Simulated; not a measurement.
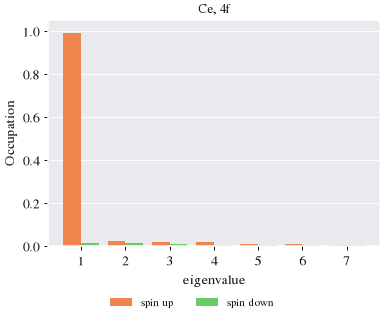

Describe the figure.

Eigenvalues of the local occupation matrix of the f shell (Löwdin-orthogonalised atomic projectors). System: CeTe, space group Fm-3m, 2 atoms in the cell, rocksalt type. DFT PBE+U, scalar-relativistic, plane waves, PAW, Ueff = 3 eV on Ce f, spin-polarised, 8×8×8 k mesh, 420 eV cutoff.

Counting eigenvalues over 0.6 as filled, Ce has 1 filled f state (f¹), 1 up and 0 down; the eigenvalues sum to 1.1.

The run may have settled in a state above the lowest, so this need not be the ground state.

The run behind this (2 atoms in its input, 2 SCF iterations) needed 5.2 min of wall time on 4 threads of Arm Neoverse V1, with a peak memory of 1.4 GiB. The host was shared, so the time is rough. The program was a development build.
